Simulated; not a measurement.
System: W (space group Fd-3m).

Computed with an electronic-structure code: plane-wave DFT, scalar-relativistic PAW made under PBE with cores redone for the functional, no dispersion; the given relaxed cell is scaled uniformly, energy at zero smearing counts from the unscaled cell, pressure at the given Fermi-Dirac smearing is positive in compression. All runs: no spin polarisation.

- smearing width: 0.1 eV
- k mesh: 11×11×11

Settings that differ: r2SCAN: wave cutoff 500 eV; PBE: wave cutoff 420 eV; V(given) differs: r2SCAN 24.28 Å³/atom, PBE 24.80 Å³/atom.

Describe the result: the pressure against V/V(given), with one curve for each functional. The cases: r2SCAN; PBE.

The fitted equilibrium volumes, smallest first, are r2SCAN 24.26, PBE 24.76 Å³/atom. The fitted bulk moduli, smallest first, are PBE 120, r2SCAN 125 GPa. For r2SCAN, the pressure falls from 20.27 GPa at V/V(given) 0.88 to −11.44 GPa at 1.12, and changes sign near 1.00. For PBE, the pressure falls from 19.51 GPa at V/V(given) 0.88 to −10.95 GPa at 1.12, and changes sign near 1.00.

r2SCAN:
```json
{"V/V(given)": "0.88", "pressure (GPa)": "20.27"}
{"V/V(given)": "0.92", "pressure (GPa)": "12.20"}
{"V/V(given)": "0.96", "pressure (GPa)": "5.54"}
{"V/V(given)": "1.00", "pressure (GPa)": "0.03"}
{"V/V(given)": "1.04", "pressure (GPa)": "-4.54"}
{"V/V(given)": "1.08", "pressure (GPa)": "-8.32"}
{"V/V(given)": "1.12", "pressure (GPa)": "-11.44"}
```

PBE:
```json
{"V/V(given)": "0.88", "pressure (GPa)": "19.51"}
{"V/V(given)": "0.92", "pressure (GPa)": "11.69"}
{"V/V(given)": "0.96", "pressure (GPa)": "5.27"}
{"V/V(given)": "1.00", "pressure (GPa)": "-0.02"}
{"V/V(given)": "1.04", "pressure (GPa)": "-4.39"}
{"V/V(given)": "1.08", "pressure (GPa)": "-7.99"}
{"V/V(given)": "1.12", "pressure (GPa)": "-10.95"}
```

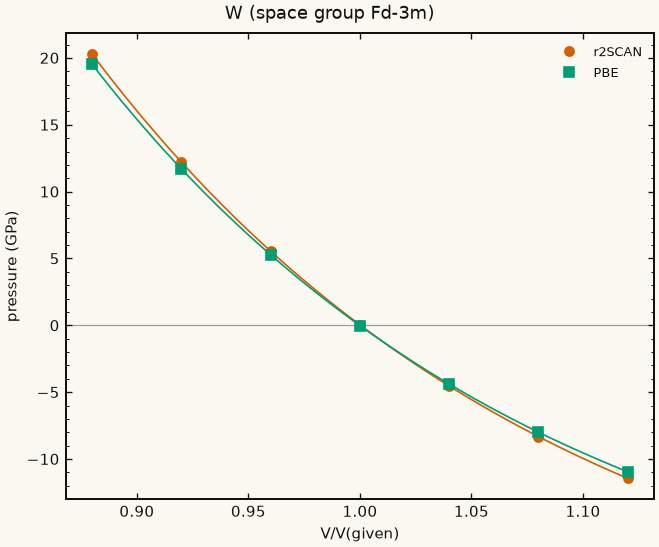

Wall-clock times with 2 atoms in the input: PBE equation of state (7 runs), 3.3 to 3.6 s each; r2SCAN equation of state (7 runs), 7 to 15 s each. They ran on one thread of Intel Xeon Platinum 8259CL (Skylake/Cascade Lake). Launch command: `dft run input.yaml --threads 1 --pin off --max-ram 3584MiB --backend cpu --events-out ev --progress --plain --runs-dir out`. Each time covers all that its run computed. The hosts were shared, so the times are rough. The program was a development build.
